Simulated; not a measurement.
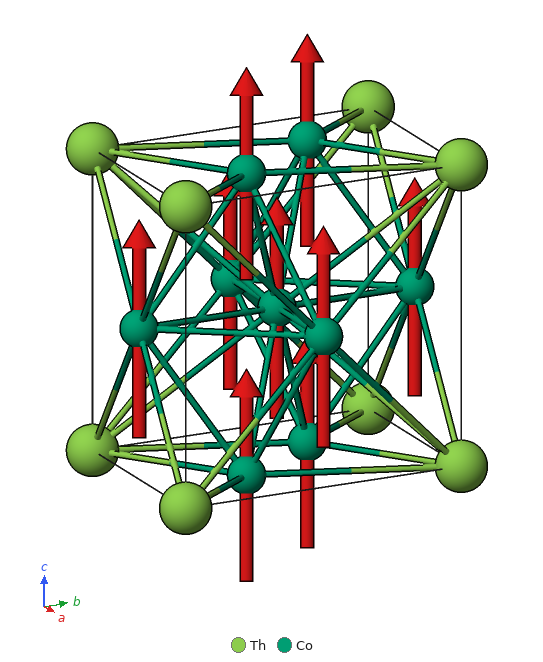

We look at a ball-and-stick model of the crystal slightly off an axis. Lines trace the edges of the simulation cell. Arrows are the site magnetic moments above 0.25 μB; longer means larger, and red and blue are up and down (without spin-orbit coupling the axis itself is arbitrary).

This is the state reached for ThCo5. Computational set-up: DFT PBE, scalar-relativistic, plane waves, PAW, plane waves up to 420 eV, k-grid 8×8×8, Gaussian smearing of 0.05 eV, collinear spins.

How are the moments ordered?

Answer. Parallel main moments (within this cell). Site moments: 5 Co +1.4 to +1.5 μB. The net spin moment of the whole cell is 6.4 μB, including what lies between the atoms and on sites without an arrow.

It goes back to a structure type known for this compound. The cell was then strained or its atoms displaced on purpose. It was the input of a calculation with the program.

Run time: the PBE single point behind this (6 atoms in its input) took 39 s (wall time) on 4 threads of Arm Neoverse V2, with a peak memory of 1 GiB. The host was shared, and the program was a development build.
